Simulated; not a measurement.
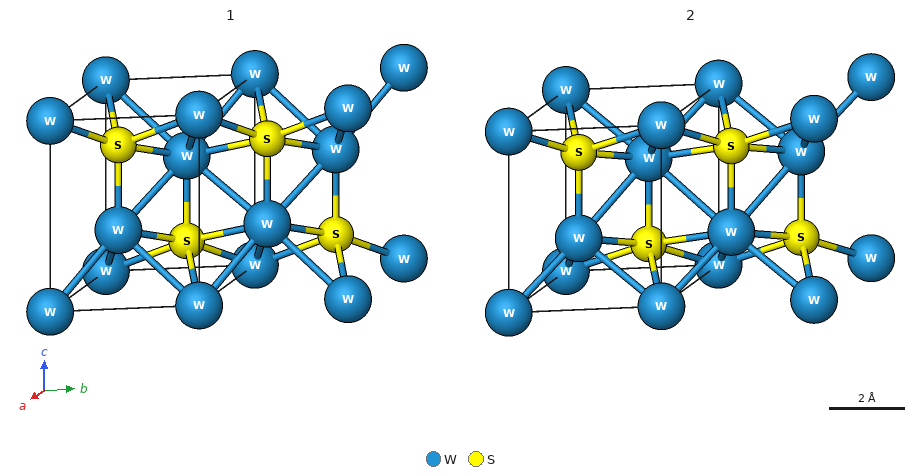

Two geometries of solid W₃S₂ (built on the A-type sesquioxide_164 type), drawn at one scale. One is the start of a relaxation, the other its converged end. Style: ball-and-stick. Shown: the cell of the calculation, repeated 1 × 2 × 1 with one cell outlined, from a free direction.

The calculation used DFT PBE, scalar-relativistic, plane waves, PAW. Settings: plane-wave cutoff 420 eV; k-point mesh 12 × 12 × 8; occupations gaussian; smearing width 0.1 eV; no spin polarisation; cell and atoms relaxed; force threshold 0.01 eV/Å; at most 80 steps.

> Which of the two is the end point?

Structure 1 is the relaxed one. Case: A-type sesquioxide type (P-3m1, No. 164). The largest moves relative to the cell, 0.13 Å, are those of W atoms. By element the largest moves are W 0.13 Å, S 0.02 Å. The volume changes by +0.3 %, with a = b 4.139 → 4.039 Å (−2.4 %), c 5.079 → 5.351 Å (+5.4 %). Among the contacts that change: S–W 2.670 → 2.965 Å, W–W 2.995 → 2.855 Å, W–W 2.896 → 2.978 Å, S–W 2.409 → 2.386 Å. The space group stays P-3m1 (No. 164). After 6 accepted moves (8 points after the start) the energy has fallen by 25.9 meV per cell of the calculation. The largest force component goes from 0.15 to 0.0014 eV/Å. Pressure: 0.01 GPa at the start and 0.00 GPa at the end. The line search rejected the trial step at point 4 of the run, counted from 0. At 1 point the geometry stayed and the basis and grid were re-selected for the new cell (energy shift of 0.3 meV per cell of the calculation at most each time). The run took 2.1 min on 1 thread of Intel(R) Xeon(R) Platinum 8488C (Sapphire Rapids) (shared host), peak memory 0.56 GiB.
